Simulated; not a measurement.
## SrHI: a changed input and its effect

System: SrHI (P1, 6 atoms in the cell).
Method of run 1: DFT, LDA, plane waves, PAW, no spin polarisation.

The structure is a generated one, with these elements put on the sites of a known structure type; it need not be a known phase. Text and figures count atoms from 1; the logs count them from 0 in places.

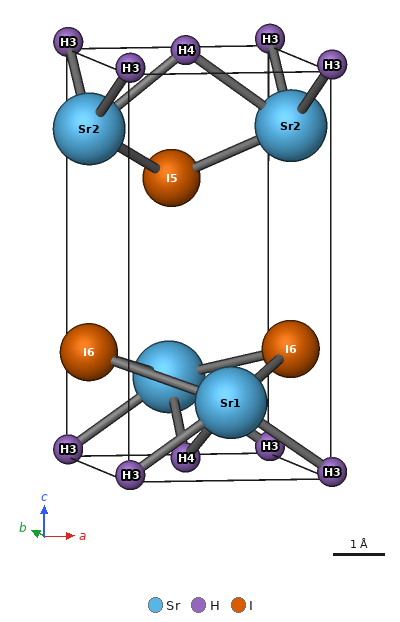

Fig. 1: The input geometry (ball-and-stick view of the cell of the calculation, set on other vectors, seen slightly off an axis; atoms are numbered from 1 in the order of the input).

The input, run 1:
```yaml
crystal:
  lattice:
    - [4.21047157, 0.06268221, 0.00128083]
    - [0.06268221, 4.17525717, -0.03951299]
    - [0.00247521, -0.07638581, 8.19259853]
  atoms:
    - { symbol: Sr, position: [0.022866, 0.499892, 0.192632] }
    - { symbol: Sr, position: [0.483201, 0.962994, 0.834562] }
    - { symbol: H, position: [0.015806, 0.003065, 0.018041] }
    - { symbol: H, position: [0.504715, 0.434259, 0.025494] }
    - { symbol: I, position: [0.07824, 0.495891, 0.684269] }
    - { symbol: I, position: [0.487941, 0.960069, 0.286827] }
kpoints:
  mp_grid: { grid: [4, 4, 3], shift: [0.5, 0.0, 0.0] }
magnetization:
  spin_polarized: false
scf:
  occupations: { method: cold, width: 0.005 }
  eigensolver: { kind: davidson }
hamiltonian:
  pseudopotentials: { kind: paw }
  xc: lda
basis:
  ecutwfc: 420
  precision: f64
output:
  forces: true
  stress: true
  eigenvalues: true
accuracy: medium
```

Command:
```bash
dft run input.yaml --threads 1 --pin off --max-ram 2560MiB --backend cpu --events-out ev --progress --plain --runs-dir out
```

Hardware: 1 thread of Intel Xeon (Sapphire Rapids), 64 GiB of memory available, shared host.

Output, shortened to warnings, some set-up lines, iterations and results (run 1):
```
Basis set: ecut = 420 eV, 2791 PW (Γ)
Symmetry: 1 space group operations
k-points: 24 of 48 (time reversal used)
Initial density: superposition of atomic densities (neutral atoms: chi_scale 0, normalization atom), corrected by the library's trained network
[...]
SCF iter   1: F=—  HF=-21637.847294 eV  |F-HF|=—  |Δ(HF+E_count)|=         —  Δρ=7.32e-3  dr2=5.89e-2  ethr=1.77e-3  ⟨swp⟩=14.4  Hψ=4605  notcnv=0
SCF iter   2: F=—  HF=-21637.832309 eV  |F-HF|=—  |Δ(HF+E_count)|=   1.50e-2  S|Δr|=    0.00e0  Δρ=3.18e-3  dr2=1.04e-2  ethr=1.05e-4  ⟨swp⟩=4.5  Hψ=1892  notcnv=0  defer=5
SCF iter   3: F=—  HF=-21637.829988 eV  |F-HF|=—  |Δ(HF+E_count)|=   2.32e-3  S|Δr|=    0.00e0  Δρ=4.57e-4  dr2=2.17e-4  ethr=3.80e-7  ⟨swp⟩=5.5  Hψ=4026  notcnv=0  defer=28
SCF iter   4: F=—  HF=-21637.830010 eV  |F-HF|=—  |Δ(HF+E_count)|=   2.26e-5  S|Δr|=    0.00e0  Δρ=9.65e-5  dr2=1.31e-5  ethr=3.80e-7  ⟨swp⟩=3.8  Hψ=1638  notcnv=0  defer=23
SCF iter   5: F=—  HF=-21637.830012 eV  |F-HF|=—  |Δ(HF+E_count)|=   2.10e-6  S|Δr|=    0.00e0  Δρ=2.88e-5  dr2=1.27e-6  ethr=2.35e-8  ⟨swp⟩=3.8  Hψ=2077  notcnv=0  defer=4
SCF iter   6: F=—  HF=-21637.830012 eV  |F-HF|=—  |Δ(HF+E_count)|=   1.07e-7  S|Δr|=    0.00e0  Δρ=8.84e-6  dr2=1.01e-7  ethr=2.27e-9  ⟨swp⟩=3.0  Hψ=1937  notcnv=0
SCF iter   7: F=-21637.830012 eV  HF=-21637.830012 eV  |F-HF|=1.60e-9  |Δ(HF+E_count)|=   1.68e-8  S|Δr|=    0.00e0  Δρ=2.55e-6  dr2=9.32e-9  ethr=1.81e-10  ⟨swp⟩=3.7  …
SCF 1 converged in 7 iterations: F = -21637.830012 eV  dr2 = 9.32e-9
  Residual-converged pass: ⟨swp⟩=3.9  Hψ=2102  notcnv=0  max |occ|·‖R‖ = 6.5e-6 eV (tolerance 6.7e-6 eV)  dr2=9.13e-9  dr2_onsite=1.58e-9  max |Δocc| = 0.0e0
SCF converged after 7 iterations
Stability not checked: this state was not tested for a lower state beside it, because cold or Methfessel-Paxton smearing, or corrected tetrahedra, fill the levels in a way that the test cannot read (fill_not_monotonic; see scf.lower_state_search)
Free energy (F): -21637.830012 eV
Harris-Foulkes:  -21637.830012 eV  (|F-HF|=1.60e-9)
Internal energy: -21637.830012 eV  (E = F + TS)
E sigma→0 (E₀):  -21637.830012 eV
Fermi energy:    8.189516 eV
Step filling:    the computed levels leave a gap of 2.7774 eV = 555.5 smearing widths at the electron count; against every level under it full and every level over it empty, smearing changes F+E_penalty+E_count by +0.00e0 meV and its σ→0 estimate by +0.00e0 meV
--- Per-component energies (eV) ---
  E_band       = -917.908588
  E_kinetic    = 904.814520
  E_local      = -5317.849956  (includes V_loc(G=0)·N_el)
  E_nonlocal   = 244.427582
  E_hartree    = 2394.835983
  E_xc         = -619.592835
  E_vxc        = -609.459901  (∫ρ·V_xc dr)
  E_paw        = -14516.342381  (= ΣΔE_a)
  E_vpaw       = -929.511981  (= ΣTr[D̂ρ^β])
  E_aug_tail   = -0.002079  (compensation charges beyond the density's cutoff)
  E_ewald      = -4730.271546
  E_core_change = 2.150701  (= ΣΔE_core)
  E_smearing   = -0.000000  (= −TS)
  E_closure    = 0.000000  (closes the sum)
  Σ components = -21637.830012   (vs F -21637.830012, Δ=0.00e0)
--- Forces (eV/Å), atoms counted from 1 ---
  atom   1  Sr    -0.87407522    -1.11128824    -1.38877558
  atom   2  Sr     1.46083898     0.61551054     1.75766299
  atom   3  H     -0.12515242    -0.18247426    -0.33180613
  atom   4  H      0.04957817     0.31224467    -0.43811761
  atom   5  I     -1.42126633    -0.62426038    -1.21057514
  atom   6  I      0.91009287     0.99026965     1.61162443
  max |Σ_I F_I| component: 1.60e-5 eV/Å
--- Stress (GPa, compression-positive) ---
        4.987137       0.549381       2.146161
        0.549381       6.194162       1.380764
        2.146161       1.380764       0.628055
  P = ⅓ Tr σ = 3.9365 GPa (39.365 kbar)
```

For run 2 the input was changed thus:
```diff
-  occupations: { method: cold, width: 0.005 }
+  occupations: { method: fermi_dirac, width: 0.0459 }
+  mixing: { preconditioner: kerker }
+  initial_density: { chi_scale: 0.3 }
-  precision: f64
-accuracy: medium
```

How does run 2 compare with run 1?

The energy doesn't change within 0.01 meV per atom. The SCF takes 14 iterations against 7. On the same kind of shared host run 2 took about 1.4 times as long. The two runs start from different initial densities, which also moves the count.

Output, shortened to warnings, some set-up lines, iterations and results (run 2):
```
Basis set: ecut = 420 eV, 2791 PW (Γ)
Symmetry: 1 space group operations
k-points: 24 of 48 (time reversal used)
Initial density: superposition of atomic densities (chi_scale 0.3, normalization cell, long waves kept (reshape's long-wave potential 0.83 eV rms))
[...]
SCF iter   1: F=—  HF=-21726.213743 eV  |F-HF|=—  |Δ(HF+E_count)|=         —  Δρ=2.43e-1  dr2=4.91e2  ethr=1.00e-1  ⟨swp⟩=7.4  Hψ=3246  notcnv=0
SCF iter   2: F=—  HF=-21660.543379 eV  |F-HF|=—  |Δ(HF+E_count)|=    6.57e1  Δρ=1.05e-1  dr2=1.28e2  ethr=1.00e-1  ⟨swp⟩=4.8  Hψ=2286  notcnv=0
SCF iter   3: F=—  HF=-21641.495667 eV  |F-HF|=—  |Δ(HF+E_count)|=    1.90e1  Δρ=3.37e-2  dr2=1.64e1  ethr=1.00e-1  ⟨swp⟩=3.4  Hψ=1927  notcnv=0  defer=3
SCF iter   4: F=—  HF=-21639.291924 eV  |F-HF|=—  |Δ(HF+E_count)|=    2.20e0  Δρ=2.12e-2  dr2=5.23e0  ethr=2.92e-2  ⟨swp⟩=5.4  Hψ=2036  notcnv=0  defer=10
SCF iter   5: F=—  HF=-21637.915818 eV  |F-HF|=—  |Δ(HF+E_count)|=    1.38e0  Δρ=9.87e-3  dr2=4.12e-1  ethr=7.28e-4  ⟨swp⟩=4.3  Hψ=3645  notcnv=0  defer=19
[... 5 lines ...]
SCF iter  11: F=—  HF=-21637.830019 eV  |F-HF|=—  |Δ(HF+E_count)|=   5.00e-5  Δρ=6.69e-5  dr2=2.67e-5  ethr=3.41e-7  ⟨swp⟩=4.2  Hψ=1803  notcnv=0  defer=7
SCF iter  12: F=—  HF=-21637.830013 eV  |F-HF|=—  |Δ(HF+E_count)|=   5.88e-6  Δρ=3.28e-5  dr2=4.04e-6  ethr=4.77e-8  ⟨swp⟩=3.9  Hψ=1846  notcnv=0  defer=2
SCF iter  13: F=—  HF=-21637.830012 eV  |F-HF|=—  |Δ(HF+E_count)|=   7.16e-7  Δρ=1.41e-5  dr2=5.10e-7  ethr=7.21e-9  ⟨swp⟩=4.0  Hψ=1912  notcnv=0  defer=1
SCF iter  14: F=-21637.830012 eV  HF=-21637.830012 eV  |F-HF|=1.98e-8  |Δ(HF+E_count)|=   1.02e-7  Δρ=5.22e-6  dr2=4.32e-8  ethr=9.11e-10  ⟨swp⟩=3.9  Hψ=1949  notcnv=0
SCF 1 converged in 14 iterations: F = -21637.830012 eV  dr2 = 4.32e-8
  Residual-converged pass: ⟨swp⟩=4.0  Hψ=2483  notcnv=0  max |occ|·‖R‖ = 6.1e-6 eV (tolerance 6.7e-6 eV)  dr2=4.47e-8  dr2_onsite=7.94e-9  max |Δocc| = 4.1e-17
SCF converged after 14 iterations
Free energy (F): -21637.830012 eV
Harris-Foulkes:  -21637.830012 eV  (|F-HF|=1.98e-8)
Internal energy: -21637.830012 eV  (E = F + TS)
E sigma→0 (E₀):  -21637.830012 eV
Fermi energy:    8.186494 eV
--- Per-component energies (eV) ---
  E_band       = -917.910197
  E_kinetic    = 904.814995
  E_local      = -5317.852164  (includes V_loc(G=0)·N_el)
  E_nonlocal   = 244.428135
  E_hartree    = 2394.837497
  E_xc         = -619.592979
  E_vxc        = -609.460063  (∫ρ·V_xc dr)
  E_paw        = -14516.342571  (= ΣΔE_a)
  E_vpaw       = -929.511867  (= ΣTr[D̂ρ^β])
  E_aug_tail   = -0.002079  (compensation charges beyond the density's cutoff)
  E_ewald      = -4730.271546
  E_core_change = 2.150701  (= ΣΔE_core)
  E_smearing   = -0.000000  (= −TS)
  E_closure    = 0.000000  (closes the sum)
  Σ components = -21637.830012   (vs F -21637.830012, Δ=0.00e0)
--- Forces (eV/Å), atoms counted from 1 ---
  atom   1  Sr    -0.87413264    -1.11125309    -1.38870943
  atom   2  Sr     1.46093400     0.61548054     1.75763051
  atom   3  H     -0.12515855    -0.18249086    -0.33181144
  atom   4  H      0.04959017     0.31225251    -0.43812224
  atom   5  I     -1.42115305    -0.62426945    -1.21103756
  atom   6  I      0.90998809     0.99022023     1.61151047
  max |Σ_I F_I| component: 5.40e-4 eV/Å
--- Stress (GPa, compression-positive) ---
        4.986990       0.549376       2.146197
        0.549376       6.194004       1.380829
        2.146197       1.380829       0.627907
  P = ⅓ Tr σ = 3.9363 GPa (39.363 kbar)
```

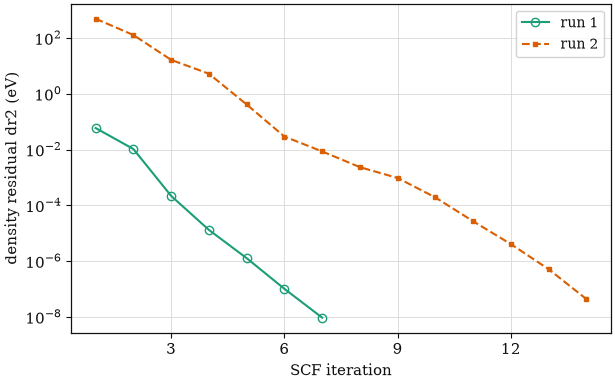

Fig. 2: Convergence of the two runs: density residual dr2 against the SCF iteration. Run 1 takes 7 iterations in all, and run 2 takes 14.

The two runs side by side:

| quantity | run 1 | run 2 |
| --- | --- | --- |
| outcome | converged | converged |
| free energy per atom (eV) | −3606.3050 | −3606.3050 |
| gap on the mesh (eV) | 2.78 | 2.78 |
| pressure (GPa) | 3.94 | 3.94 |
| largest force (eV/Å) | 2.367 | 2.367 |
| SCF iterations | 7 | 14 |
| irreducible k-points | 24 | 24 |
| plane waves at Γ | 2791 | 2791 |
| wall time (shared host) | 13 s | 19 s |
